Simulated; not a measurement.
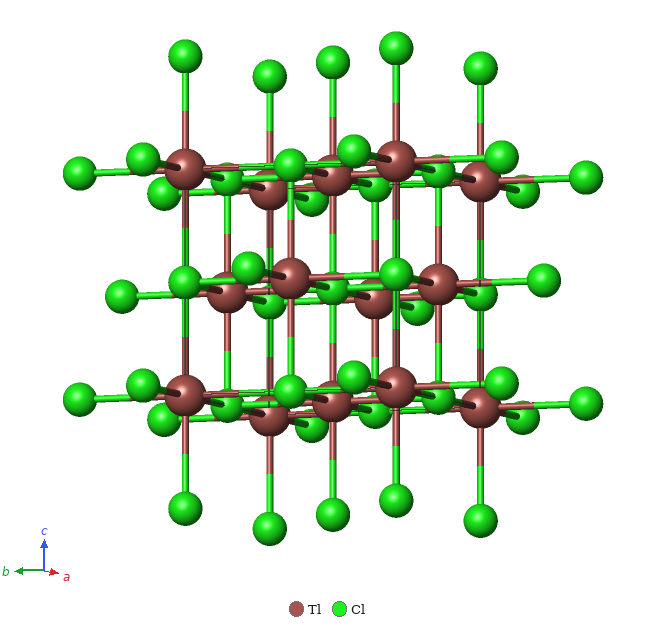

Shown here is a ball-and-stick view of the crystal, taken from a general direction. Lines trace the edges of the conventional unit cell. Some neighbours outside the box are added.

TlCl, space group Fm-3m (No. 225), a = 6.43 Å, b = 6.43 Å, c = 6.43 Å, α = 90.00°, β = 90.00°, γ = 90.00°.

Theory: G0W0 on PBE, plane waves, PAW. Numerical settings: plane-wave cutoff 420 eV, k-points about 0.42 Å⁻¹ apart, no spin polarisation.

> What is the band gap, if any?

A semiconductor with a GW gap of 3.66 eV on the k-mesh; by the Kohn–Sham levels that the GW step starts from, with a gap of 2.41 eV, direct.

The structure was taken from a structure type filled with these elements by a generator (whether the compound takes this form wasn't checked). Earlier steps of the study, as a rule a relaxation of our own, may have changed the cell and positions, so they can lie some per cent off the listed ones. It went into a calculation with the program.

Time and hardware: the run behind this (2 atoms in its input) took 23 s of wall time on 2 threads of Intel Xeon Platinum 8259CL (Skylake/Cascade Lake), with a peak memory of 0.48 GiB. The host was shared, and the program was a development build.
